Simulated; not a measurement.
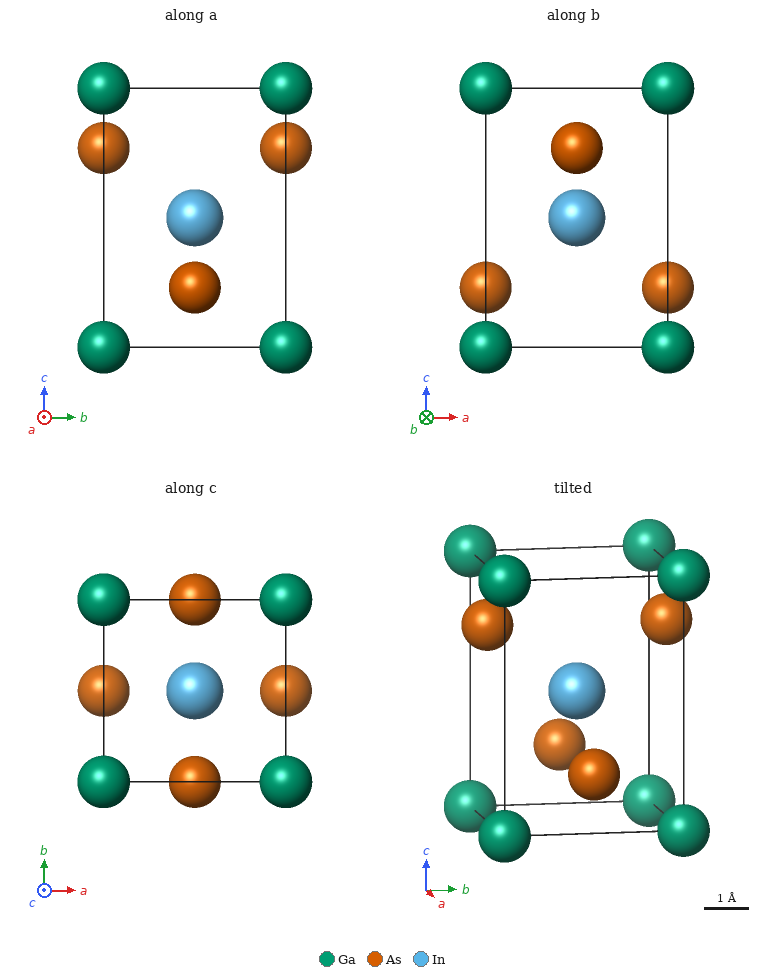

Spheres-only representation of a periodic structure, projected along the a axis, along the b axis, along the c axis and slightly off an axis. The edges of the conventional unit cell are marked.

Lattice parameters: a = 4.2144 Å, b = 4.2144 Å, c = 5.9886 Å, α = 90.000°, β = 90.000°, γ = 90.000°.

Question: Convert the drawing into a CIF in P1 with every atom of the cell, with free fractional coordinates to two decimals.

Answer:
```cif
data_structure
_symmetry_space_group_name_H-M 'P 1'
_symmetry_Int_Tables_number 1
_cell_length_a 4.2144
_cell_length_b 4.2144
_cell_length_c 5.9886
_cell_angle_alpha 90.000
_cell_angle_beta 90.000
_cell_angle_gamma 90.000
_cell_volume 106.37
loop_
_atom_site_label
_atom_site_type_symbol
_atom_site_fract_x
_atom_site_fract_y
_atom_site_fract_z
_atom_site_occupancy
Ga1 Ga 0.00 0.00 0.00 1
As1 As 0.00 0.50 0.23 1
In1 In 0.50 0.50 0.50 1
As2 As 0.50 0.00 0.77 1
```

Its origin is a structure type filled with these elements by a generator (whether the compound takes this form wasn't checked). The geometry was optimised with the program, DFT, PBE, plane waves, PAW.

Time and hardware: the PBE relaxation behind this (4 atoms in its input) took 33 s of wall time on 2 threads of Arm Neoverse V1. Command: `dft run input.yaml --threads 2 --pin off --max-ram 2211MiB --backend cpu --events-out ev --progress --plain --runs-dir out`. The host was shared with other jobs. The program was a development build.
